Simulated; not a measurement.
Rh (R-3m, No. 166): the geometry relaxed with the program, DFT PBEsol, scalar-relativistic, plane waves, PAW; the starting structure was generated, so it need not be a known form of this composition.

```
CELL_PARAMETERS angstrom
2.67657 0.00000 0.00000
-1.33828 2.31798 0.00000
0.00000 0.00000 19.63694
ATOMIC_POSITIONS crystal
Rh 0.00000 0.00000 0.00000
Rh 0.33333 0.66667 0.88941
Rh 0.00000 0.00000 0.77725
Rh 0.66667 0.33333 0.33333
Rh 0.00000 0.00000 0.22275
Rh 0.66667 0.33333 0.11059
Rh 0.33333 0.66667 0.66667
Rh 0.66667 0.33333 0.55608
Rh 0.33333 0.66667 0.44392
```

**What will an iDPC-like image along [001] show? Simulated as the projected potential of neutral atoms (B = 0.3 Å²) blurred by a 0.72 Å probe, the thin-sample limit of integrated differential phase contrast. The display is stretched by a gamma of 0.65; percentages refer to the linear signal. Shot noise was added.**

The columns repeat on a hexagonal net with a repeat of 1.55 Å (plane group p6mm). All columns are alike (Rh). The shortest distance between visible columns is 1.55 Å in projection. Along the beam the structure repeats every 19.64 Å (by the cell; the image doesn't show it).

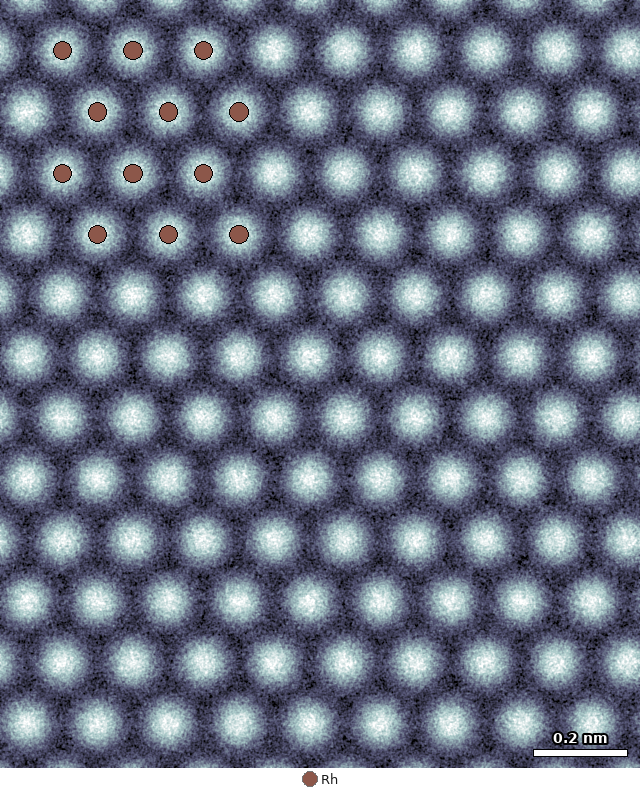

The simulated image, with the columns of the model marked in one corner.

Cost: the PBEsol cell relaxation behind this (3 atoms in its input) took 1.8 min (wall time) on one thread (processor not recorded). The program was a development build.
